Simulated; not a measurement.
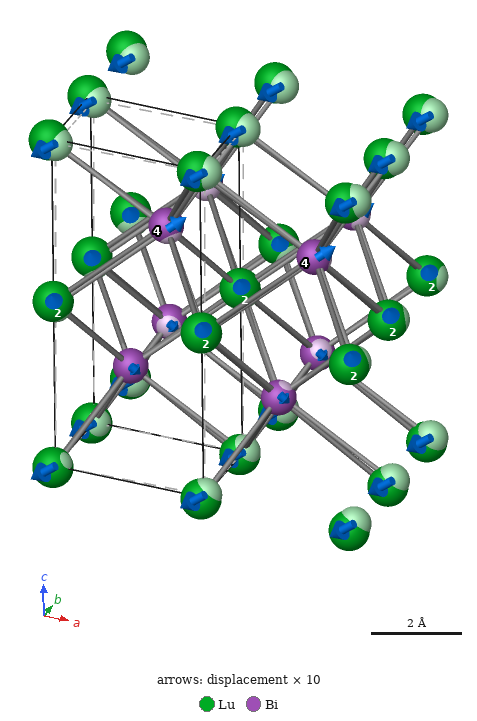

A crystal of LuBi (built on the NiAs type), drawn pale, and a changed version of it, drawn solid. The blue arrows show how the atoms are displaced (without the part that the change of the cell carries along), magnified 10 times. Besides, the cell is strained by +2.1 % roughly along [1 0 −1], +0.9 % roughly along [1 3 −1], −1.2 % roughly along [3 1 1] (volume +1.9 %). Style: ball-and-stick. Shown: the cell of the calculation, repeated 2 × 2 × 1 with one cell outlined, slightly off an axis.

The calculation used DFT PBE, scalar-relativistic, plane waves, PAW. (plane-wave cutoff 420 eV; k-point mesh 8 × 8 × 6; occupations gaussian; smearing width 0.05 eV; no spin polarisation)

Q: Describe the displacements and the computed response.

A: Atoms are displaced by up to 0.08 Å (root mean square over those that move 0.05 Å) relative to the cell. No relaxation follows. Energy change: +15.4 meV per atom. Pressure: 0.0 GPa before, −0.9 GPa after. The principal stresses (compression positive) are 0.4 GPa along [3 1 1], −0.8 GPa roughly along [1 3 0], −2.1 GPa along [1 0 −1]. The largest force is 0.56 eV/Å, on a Lu atom. The forces mostly point back along the displacements (cosine −0.91). It is metallic before and after. Among the bonded contacts that change: Bi–Lu 3.142 → 3.044 to 3.249 Å. The space group (tolerance 0.01 Å) goes from P6_3/mmc (No. 194) to P1 (No. 1).

Wall times with 4 atoms in the input: PBE single point, 64 s; PBE cell relaxation, 83 s. They ran on 2 threads of Arm Neoverse V2. Launch command: `dft run input.yaml --threads 2 --pin off --max-ram 2662MiB --backend cpu --events-out ev --progress --plain --runs-dir out`. The times give a sense of scale, and aren't a controlled comparison. The hosts were shared with other jobs. The program was a development build.
